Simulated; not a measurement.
**Co: 5 runs along one coordinate**

System: Co (Fd-3m, 2 atoms in the cell).
Method: DFT, LDA (PW92), plane waves (420 eV) with PAW, scalar-relativistic, no spin polarisation.

The 5 runs differ only in the geometry, by an even scaling of the cell at fixed fractional positions.

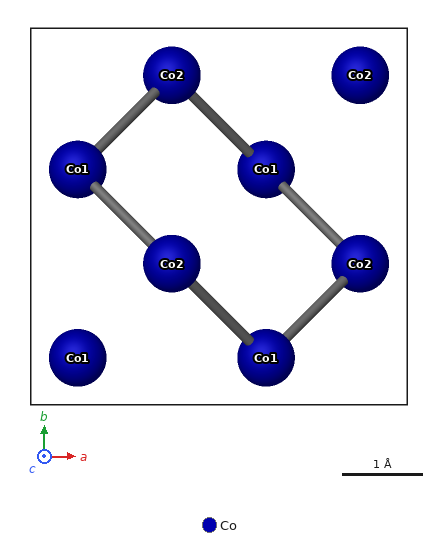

Figure 1. The structure of run 3 (ball-and-stick view of the cell 4 times as large as that of the calculation, set on its symmetry axes, along the c axis; atoms are numbered from 1 in the order of the input).

**Input of run 3**
```yaml
crystal:
  lattice:
    - [0.0, 2.3645388725, 2.3645388725]
    - [2.3645388725, 0.0, 2.3645388725]
    - [2.3645388725, 2.3645388725, 0.0]
  atoms:
    - { symbol: Co, position: [0.125, 0.125, 0.125] }
    - { symbol: Co, position: [0.875, 0.875, 0.875] }
hamiltonian:
  xc: lda
  pseudopotentials:
    kind: paw
    paw:
      Co: "pseudopotentials/Co.paw"
basis:
  ecutwfc: 420
  fft_grid_basis: typed
kpoints:
  mp_grid: { grid: [13, 13, 13], shift: [0, 0, 0] }
magnetization:
  spin_polarized: false
scf:
  occupations: { method: fermi_dirac, width: 0.1 }
  lower_state_search: "off"
output:
  stress: true
```

Command:
```bash
dft run input.yaml --threads 2 --pin off --max-ram 5120MiB --backend cpu --events-out ev --progress --plain --runs-dir out
```

Lattice vectors (Å) and fractional positions of run 3:
```
   0.000000    2.364539    2.364539
   2.364539    0.000000    2.364539
   2.364539    2.364539    0.000000
Co  0.125000  0.125000  0.125000
Co  0.875000  0.875000  0.875000
```

Run 4 differs from it as follows:
```diff
-    - [0.0, 2.3645388725, 2.3645388725]
-    - [2.3645388725, 0.0, 2.3645388725]
-    - [2.3645388725, 2.3645388725, 0.0]
+    - [0.0, 2.3969338415, 2.3969338415]
+    - [2.3969338415, 0.0, 2.3969338415]
+    - [2.3969338415, 2.3969338415, 0.0]
```

**Results, with one run withheld**

| run | volume per atom (Å³) | free energy per atom, from the lowest run given (meV) | pressure (GPa) |
| --- | --- | --- | --- |
| 1 | 12.119 | 117.31 | 28.33 |
| 2 | 12.669 | 40.74 | 16.67 |
| 3 | 13.220 | 0.00 | 7.38 |
| 4 | 13.771 | ? | ? |
| 5 | 15.424 | 70.85 | −14.42 |

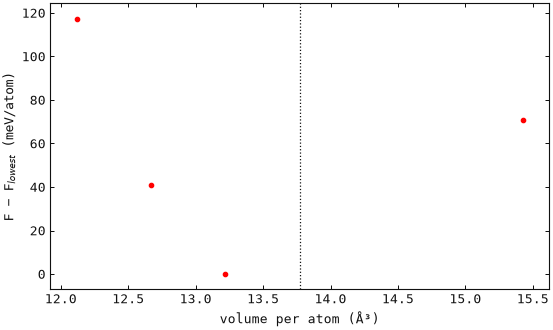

Figure 2. Free energy per atom of the runs given; the dotted line marks run 4.

What should run 4 give?

A quadratic polynomial in V^(−2/3) (the Birch–Murnaghan form), fitted to the 4 runs given, misses them by at most 0.40 meV per atom. With x = V^(−2/3) − 0.17845 Å⁻², it reads F = −2.3408 + 4845.2 x + 5.3543e+05 x² (meV per atom). At run 4 it gives −13.29 meV per atom, and the run itself gives −12.13. The slope of the fit gives a pressure −dF/dV of 0.19 GPa there, and the run prints −0.04 GPa. The two needn't agree exactly: the fit is approximate, and the printed stress carries an error of its own. The fit has its minimum at 13.787 Å³ per atom, where V d²F/dV² gives 167 GPa: the bulk modulus at this level, since symmetry fixes the shape and the positions.

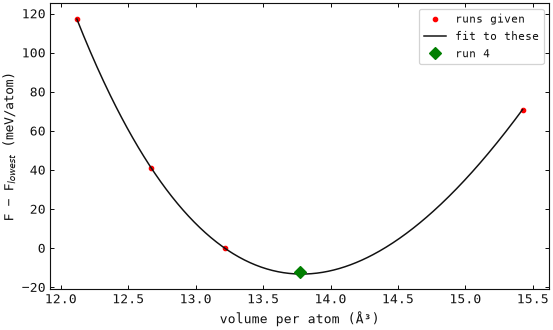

Figure 3. The fit and the withheld run.

**Output, shortened to warnings, some set-up lines, iterations and results (run 4)**
```
Warning: [file] the record states the generating functional pbe (its physics header spells it `PBE`), which answers neither for hamiltonian.xc's functional nor for the lda family's — results may be inconsistent (PPs are generated against a specific XC)
Basis set: ecut = 420 eV, 537 PW (Γ)
Symmetry: 48 space group operations
k-points: 84 of 2197
Initial density: superposition of atomic densities (neutral atoms: chi_scale 0, normalization atom), corrected by the library's trained network
[...]
SCF iter   1: F=—  HF=-10122.816367 eV  |F-HF|=—  |Δ(HF+E_count)|=         —  Δρ=8.65e-3  dr2=5.75e-3  ethr=1.77e-3  ⟨swp⟩=5.8  Hψ=6845  notcnv=0
SCF iter   2: F=—  HF=-10122.816153 eV  |F-HF|=—  |Δ(HF+E_count)|=   2.14e-4  Δρ=3.64e-3  dr2=1.92e-3  ethr=1.69e-5  ⟨swp⟩=2.1  Hψ=3422  notcnv=0
SCF iter   3: F=—  HF=-10122.816009 eV  |F-HF|=—  |Δ(HF+E_count)|=   1.44e-4  Δρ=1.48e-3  dr2=4.28e-4  ethr=5.64e-6  ⟨swp⟩=1.0  Hψ=1799  notcnv=0
SCF iter   4: F=—  HF=-10122.815942 eV  |F-HF|=—  |Δ(HF+E_count)|=   6.70e-5  Δρ=2.91e-4  dr2=2.26e-5  ethr=1.26e-6  ⟨swp⟩=2.5  Hψ=2915  notcnv=0
SCF iter   5: F=—  HF=-10122.815927 eV  |F-HF|=—  |Δ(HF+E_count)|=   1.44e-5  Δρ=8.20e-5  dr2=2.53e-6  ethr=6.65e-8  ⟨swp⟩=1.0  Hψ=1777  notcnv=0
SCF iter   6: F=-10122.815927 eV  HF=-10122.815927 eV  |F-HF|=1.87e-8  |Δ(HF+E_count)|=   2.40e-7  Δρ=1.34e-5  dr2=2.60e-8  ethr=2.94e-10  ⟨swp⟩=3.7  Hψ=7789  notcnv=0
SCF 1 converged in 6 iterations: F = -10122.815927 eV  dr2 = 2.60e-8
SCF converged after 6 iterations
Free energy (F): -10122.815927 eV
Harris-Foulkes:  -10122.815927 eV  (|F-HF|=1.87e-8)
Internal energy: -10122.690230 eV  (E = F + TS)
E sigma→0 (E₀):  -10122.753079 eV
Entropy (-TS):   -0.125697 eV (-62.848 meV/atom)
Fermi energy:    13.453281 eV
--- Per-component energies (eV) ---
  E_band       = -666.061606
  E_kinetic    = 916.523581
  E_local      = -7017.168275  (includes V_loc(G=0)·N_el)
  E_nonlocal   = 923.991745
  E_hartree    = 2955.731977
  E_xc         = -314.653131
  E_vxc        = -408.478161  (∫ρ·V_xc dr)
  E_paw        = -2911.739594  (= ΣΔE_a)
  E_vpaw       = -992.392661  (= ΣTr[D̂ρ^β])
  E_aug_tail   = 0.000060  (compensation charges beyond the density's cutoff)
  E_ewald      = -4676.213093
  E_core_change = 0.836501  (= ΣΔE_core)
  E_smearing   = -0.125697  (= −TS)
  E_closure    = -0.000000  (closes the sum)
  Σ components = -10122.815927   (vs F -10122.815927, Δ=0.00e0)
--- Stress (GPa, compression-positive) ---
       -0.039220       0.000000      -0.000000
        0.000000      -0.039220      -0.000000
        0.000000       0.000000      -0.039220
  P = ⅓ Tr σ = -0.0392 GPa (-0.392 kbar)
```

Warnings of the run: the PAW datasets were made with another functional. The run has no spin polarisation, so a magnetic state may lie lower.

Cost: 5 timed runs behind this (inputs of 2 atoms) took 1.1 to 1.2 s of wall time each (median 1.1 s), on 2 threads of Arm Neoverse V2. The hosts were shared, and the program was a development build.
